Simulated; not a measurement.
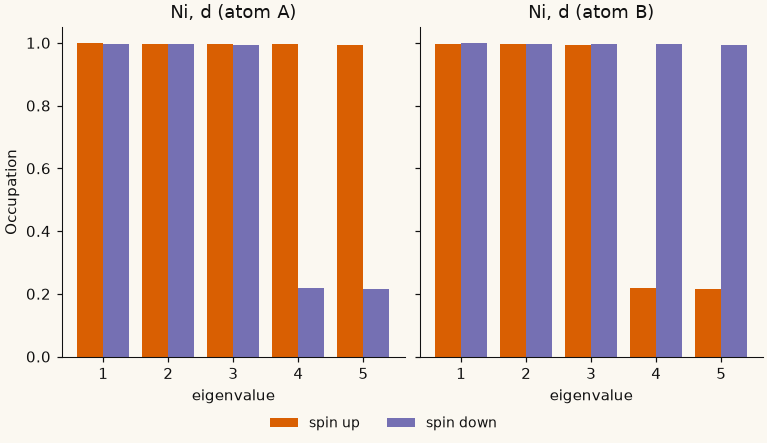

Eigenvalues of the local occupation matrix of the d shell, one panel for each unlike atom (Löwdin-orthogonalised atomic projectors). System: NiCl₂, space group P4_2/mnm (No. 136), 6 atoms in the cell, a structure borrowed from another compound. Level of theory: DFT with PBE, PAW plane waves, Ueff = 3.6 eV on Ni d, spin-polarised, 4×4×6 k mesh, 420 eV cutoff, Fermi-Dirac smearing of 0.086 eV.

Counting eigenvalues over 0.6 as filled, Ni (atom A) has 8 filled d states (d⁸), 5 up and 3 down; the eigenvalues sum to 8.4; Ni (atom B) has 8 filled d states (d⁸), 3 up and 5 down; the eigenvalues sum to 8.4. The small eigenvalues come from mixing with neighbours' orbitals.

The structure was built from a prototype or by substitution, so it need not be a known phase.

Cost: the run behind this (6 atoms in its input) took 83 s of wall time on one thread (processor not recorded). The program was a development build.
